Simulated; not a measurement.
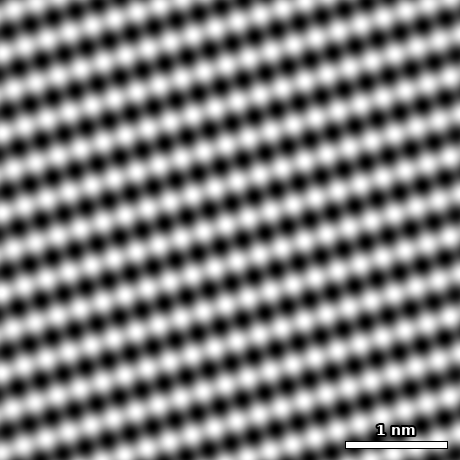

Phase-contrast TEM-like image of CdTe (P6_3mc, No. 186) along [210]. Simulated in the weak-phase-object approximation with neutral-atom potentials: 200 kV, Cs = 1.00 mm, defocus −601 Å (negative is underfocus), defocus spread 40 Å, aperture 0.43 1/Å. Structure: the geometry relaxed with DFT PBE, scalar-relativistic, plane waves, PAW; the starting structure was generated, so it need not be a known form of this composition.

### Do the atom columns appear dark or bright, and why?

Dark. With positive Cs and underfocus sin χ is negative over the pass band, so the strongest columns (Te) come out darker than the background.

### What point resolution do these settings give, and which lattice spacings pass?

About 2.3 Å (0.66 |Cs|^(1/4) λ^(3/4) with λ = 0.0251 Å). The spacings that carry visible contrast are {006} at 3.82 Å, {110} at 2.34 Å. Columns 0.95 Å apart are closer than that and merge.

Time and hardware: the PBE cell relaxation behind this (12 atoms in its input) took 6.2 min of wall time on one thread of Arm Neoverse V1, with a peak memory of 0.98 GiB. The host was shared with other jobs. The program was a development build.
